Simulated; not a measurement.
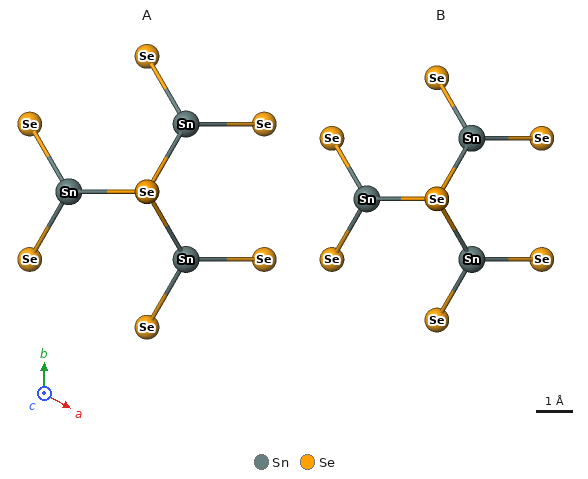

Two geometries of crystalline SnSe₂ (built on the 3R (MoS2) bulk type), drawn at one scale. One is the start of a relaxation, the other its converged end. Style: ball-and-stick. Shown: the atoms within 4.2 Å of the atom that moves most (axes of the conventional cell (3 times the calculation's cell)), along the c axis. Lengths and directions refer to the drawn axes.

Method: DFT, PBE-D3(BJ), plane waves, PAW. Set-up: plane-wave cutoff 420 eV; k-point mesh 8 × 8 × 8; occupations fermi dirac; smearing width 0.02 eV; no spin polarisation; cell and atoms relaxed; force threshold 0.005 eV/Å.

Question: Which of the two is the end point?

Answer: Structure A is the relaxed one. The energy falls by 285 meV per atom in 8 accepted moves (10 points after the start). Largest force component: 1.6 eV/Å at the start, 0.0013 eV/Å at the end. Pressure: 17.43 GPa at the start and 0.01 GPa at the end. At 2 points the geometry stayed and the basis and grid were re-selected for the new cell (energy shift of 1.2 meV per atom at most each time). The atom that moves furthest relative to the cell is a Se atom (0.24 Å along −c). Largest moves by element: Se 0.24 Å, Sn 0.02 Å. The drawn cell changes as follows: a = b 3.447 → 3.854 Å (+11.8 %), c 19.008 → 16.961 Å (−10.8 %); the volume changes by +11.5 %. Among the contacts that change: Se–Se 3.575 → 3.124 Å, Se–Sn 2.607 → 2.834 Å, Se–Sn 2.607 → 2.804 Å. Bond angles that change, for instance: Se–Sn–Se 80.4° → 75.7°, Sn–Se–Sn 82.8° → 86.8°, Se–Sn–Se 82.8° → 86.8°. The space group stays R3m (No. 160). The run took 92 s on 2 threads of Arm Neoverse V1, with other jobs on the host, peak memory 0.48 GiB.
